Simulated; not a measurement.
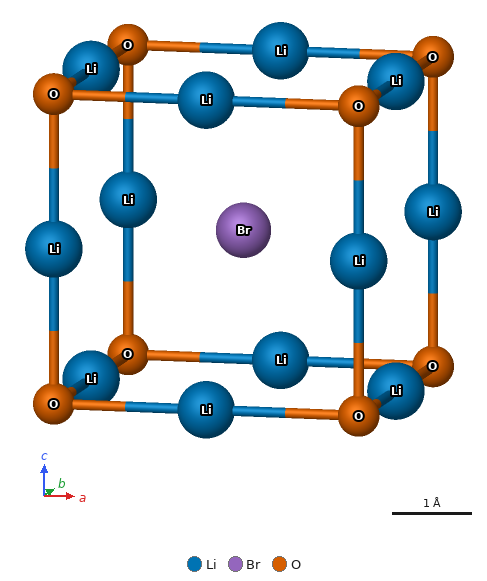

Normal modes of a crystal of Li$_{3}$BrO (a generated structure), space group Pm-3m (No. 221), at the zone centre. Style: ball-and-stick. Shown: the cell of the calculation, slightly off an axis. Only the shorter bonds are drawn.

The calculation used an electronic-structure code, DFT PBE, scalar-relativistic, plane waves, PAW.

Input file:
```yaml
crystal:
  lattice:
    - [3.987118033, 0.0, 0.0]
    - [0.0, 3.987118033, 0.0]
    - [0.0, 0.0, 3.987118033]
  atoms:
    - { symbol: Li, position: [0.0, 0.0, 0.5] }
    - { symbol: Li, position: [0.5, 0.0, 0.0] }
    - { symbol: Li, position: [0.0, 0.5, 0.0] }
    - { symbol: Br, position: [0.5, 0.5, 0.5] }
    - { symbol: O, position: [0.0, 0.0, 0.0] }
basis:
  ecutwfc: 420
kpoints:
  mp_grid: { grid: [6, 6, 6] }
hamiltonian:
  xc: pbe
scf:
  occupations: { method: fixed }
output:
  eigenvalues: true
phonons:
  method: dfpt
  dielectric: true
  rigid_motions: translations
  eigenvectors: true
  qmesh: [2, 2, 2]
  temperatures: { t_max: 1000, t_step: 100 }
  qpath:
    path:
      - [[0.0, 0.0, 0.0], [0.0, 0.5, 0.0], [0.5, 0.5, 0.0], [0.0, 0.0, 0.0], [0.5, 0.5, 0.5], [0.0, 0.5, 0.0]]
      - [[0.5, 0.5, 0.5], [0.5, 0.5, 0.0]]
    npoints: 8
```

Run as
```bash
dft run input.yaml --threads 1 --pin off --max-ram 2048MiB --backend cpu --events-out ev --progress --plain --runs-dir out
```

Frequencies are those without the non-analytic (LO–TO) term.

Question: List the optical modes.

Answer: The calculation's cell holds 5 atoms, so there are 12 optical modes, in 4 levels. The optical modes span 3T₁u + T₂u. No level is unstable.

```json
{"level": "1", "symmetry": "T₁u", "frequency (cm⁻¹)": "154", "activity": "infrared-active"}
{"level": "2", "symmetry": "T₂u", "frequency (cm⁻¹)": "250", "activity": "silent"}
{"level": "3", "symmetry": "T₁u", "frequency (cm⁻¹)": "355", "activity": "infrared-active"}
{"level": "4", "symmetry": "T₁u", "frequency (cm⁻¹)": "435", "activity": "infrared-active"}
```

The modes drawn as arrows (one member of each degenerate set):

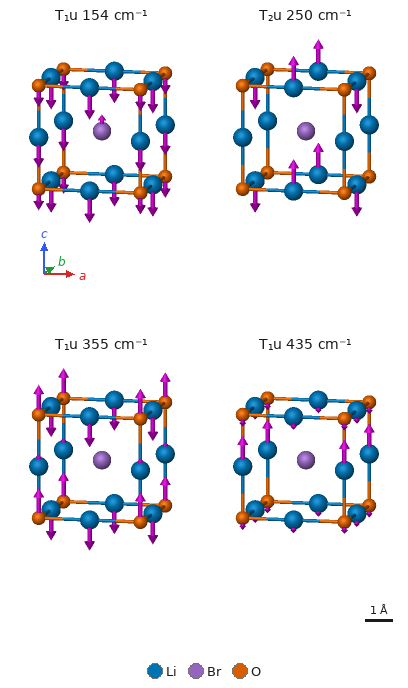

The PBE phonon run behind this needed 3.2 min (wall time) on one thread of Arm Neoverse V2, with a peak memory of 0.71 GiB. The host was shared, so the time is rough. The program was a development build.
